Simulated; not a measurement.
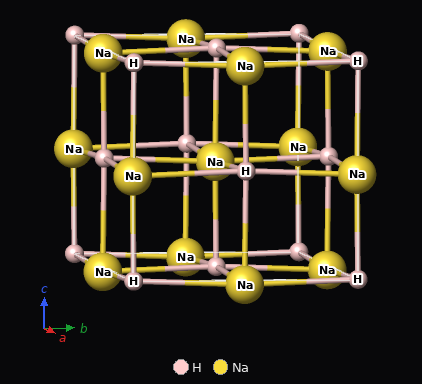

An orthographic ball-and-stick view of the structure, slightly off an axis. The wireframe shows the drawn cell (a repeat of the simulation cell). Cell: a = 5.10 Å, b = 5.01 Å, c = 4.84 Å, α = 90.81°, β = 89.63°, γ = 85.70°.

The picture shows a known structure type with an atom taken out, added or moved, with the atoms shaken; the geometry isn't optimised. An electronic-structure calculation with the program was run on it.

Give a description of the structure.

The stoichiometry is NaH. There is no symmetry operation other than the lattice translations (P1). It is a distorted form of a face-centred cubic structure, space group Fm-3m (No. 225) within 0.45 Å: rock salt (NaCl type). Atoms per cell: 8 (4 Na, 4 H). The neighbours of H are six Na in a distorted octahedral arrangement at about 2.3 to 2.6 Å. The Na atoms are each bonded to six H in a distorted octahedral arrangement at about 2.3 to 2.6 Å. The bonds build a three-dimensional framework.

Electronic-structure method: unnamed code, DFT, PAW plane waves, r2SCAN. Parameters: plane-wave cutoff 500 eV, k-points about 0.38 Å⁻¹ apart, Gaussian smearing of 0.089 eV, no spin polarisation.

What is the band gap, if any?

An insulator at this level, with a gap of 4.23 eV on the k-mesh.

List the Bader charges.

Na +0.84 e; H -0.84 e.

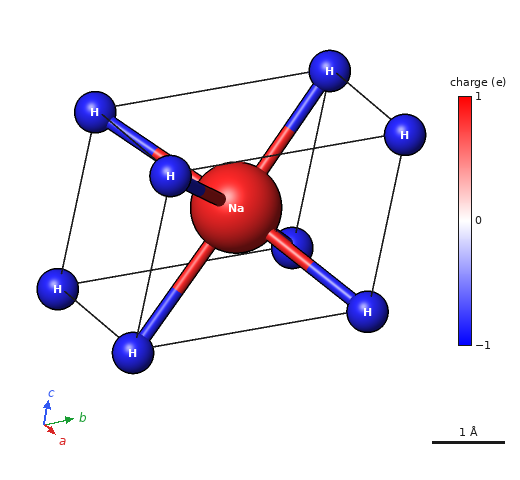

The atoms coloured by those charges. The run's cell of 2 atoms is drawn in a reduced setting, so axes and origin can differ from the first picture.

Is the structure in equilibrium?

No. The largest force is 0.09 eV/Å. The pressure is -2.1 GPa, so the cell would contract.

Time and hardware: the run behind this (2 atoms in its input) took 9.1 s of wall time on 2 threads (processor not recorded). The program was a development build.
